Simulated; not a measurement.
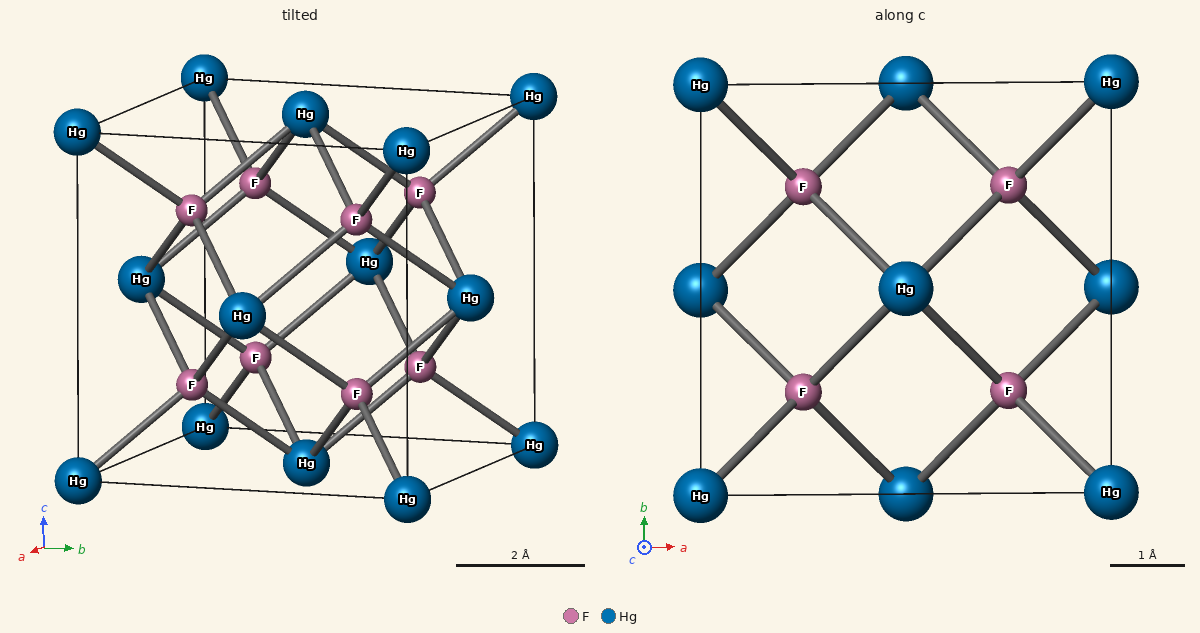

Drawn in the ball-and-stick manner and seen slightly off an axis and along the c axis. The edges of the drawn cell (a repeat of the simulation cell) are marked.

HgF$_{2}$, a = 5.568 Å, b = 5.568 Å, c = 5.568 Å, α = 89.55°, β = 89.55°, γ = 89.55°. Strictly the space group is R-3m (No. 166, within 0.01 Å). It is a distorted form of a face-centred cubic structure, space group Fm-3m (No. 225) within 0.25 Å: fluorite (CaF₂ type). The starting point was a structure type filled with these elements by a generator (whether the compound takes this form wasn't checked). The cell was then strained or its atoms displaced on purpose. A calculation with the program used it as input.

This one geometry was computed with an electronic-structure code (DFT, plane waves, PAW) at three levels of theory: PBE, HSE06 and r2SCAN. It was relaxed with r2SCAN and then strained.

> Which level gives the highest pressure at this volume, and what does that say about its equilibrium volume?

Highest: PBE (3.9 GPa), which points to the largest equilibrium volume. Lowest, with the smallest volume: r2SCAN (-1.1 GPa). Levels within 0.5 GPa of each other can't be told apart.

> How does the band gap change with the level of theory?

PBE: a gap of 0.92 eV, direct; r2SCAN: a gap of 1.48 eV, direct; HSE06: a gap of 2.88 eV, direct.

> Collect the results in a table.

| level | cutoff (eV) | k-mesh of the run's cell | gap (eV) | pressure (GPa) |
| --- | --- | --- | --- | --- |
| PBE | 420 | 8×8×8 | 0.92 | 3.9 |
| HSE06 | 420 | 6×6×6 | 2.88 | -0.1 |
| r2SCAN | 500 | 8×8×8 | 1.48 | -1.1 |

Gaps are taken on the k-mesh, the band path or extra points of each run.

Wall-clock times with 3 atoms in the input: PBE single point, 2.1 s; r2SCAN single point, 4.5 s; HSE06 single point, 67 s. They ran on 4 threads of Arm Neoverse N1. Launch command: `dft run input.yaml --threads 4 --pin off --max-ram 3686MiB --backend cpu --events-out ev --progress --plain --runs-dir out`. Each time covers all that its run computed. The hosts were shared, and the program was a development build.
